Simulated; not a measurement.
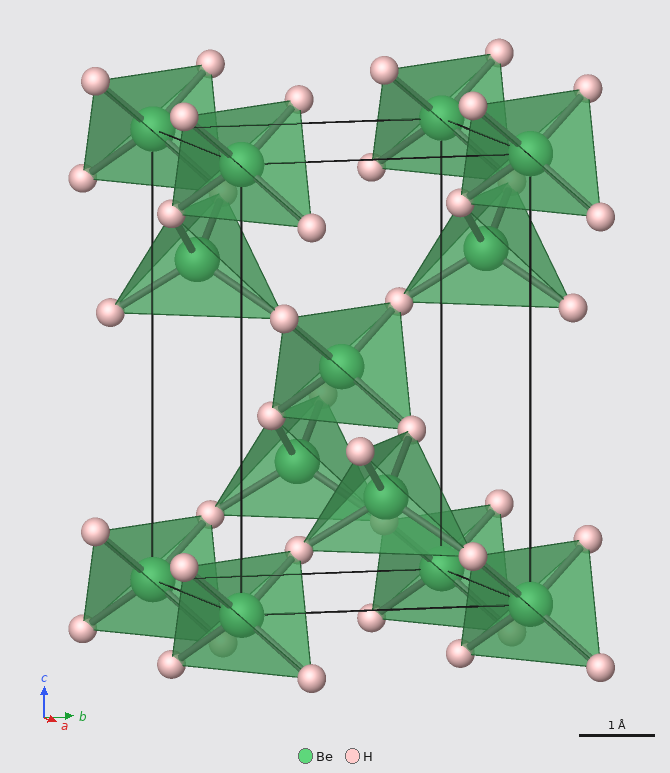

Polyhedral representation of a periodic structure, projected slightly off an axis. Thin lines show the conventional unit cell, with boundary atoms drawn in all their periodic places. Some neighbours outside the box are added.

BeH$_{2}$, space group I-42d (No. 122), a = 4.040 Å, b = 4.040 Å, c = 6.072 Å, α = 90.00°, β = 90.00°, γ = 90.00°. The structure comes from a structure type filled with these elements by a generator (whether the compound takes this form wasn't checked). Earlier steps of the study may have refined or changed the cell and positions. It went into a calculation with the program.

This one geometry was computed with an electronic-structure code (DFT, plane waves, PAW) at four levels of theory: LDA, HSE06, PBE and r2SCAN.

> Which level gives the highest pressure at this volume, and what does that say about its equilibrium volume?

Highest: PBE (0.0 GPa), which points to the largest equilibrium volume. Lowest, with the smallest volume: LDA (-2.3 GPa). Levels within 0.5 GPa of each other can't be told apart.

> How does the band gap change with the level of theory?

LDA: a gap of 4.38 eV, indirect; PBE: a gap of 4.74 eV, indirect; r2SCAN: a gap of 5.17 eV, indirect; HSE06: a gap of 5.90 eV, indirect.

> Collect the results in a table.

| level | cutoff (eV) | k-mesh of the run's cell | gap (eV) | pressure (GPa) |
| --- | --- | --- | --- | --- |
| LDA | 420 | 8×8×8 | 4.38 | -2.3 |
| HSE06 | 420 | 6×6×6 | 5.90 | -0.7 |
| PBE | 420 | 8×8×8 | 4.74 | 0.0 |
| r2SCAN | 500 | 8×8×8 | 5.17 | -0.8 |

Gaps are taken on the k-mesh or band path of each run.

Wall time of the runs with 6 atoms in the input: PBE single point, 26 s; LDA single point, 27 s; r2SCAN single point, 31 s; HSE06 single point, 2.1 min. They ran on 4 threads of Intel Xeon Platinum 8259CL (Skylake/Cascade Lake). Launch command: `dft run input.yaml --threads 4 --pin off --max-ram 8192MiB --backend cpu --events-out ev --progress --plain --runs-dir out`. Each time covers all that its run computed. The hosts were shared, so the times are rough. The program was a development build.
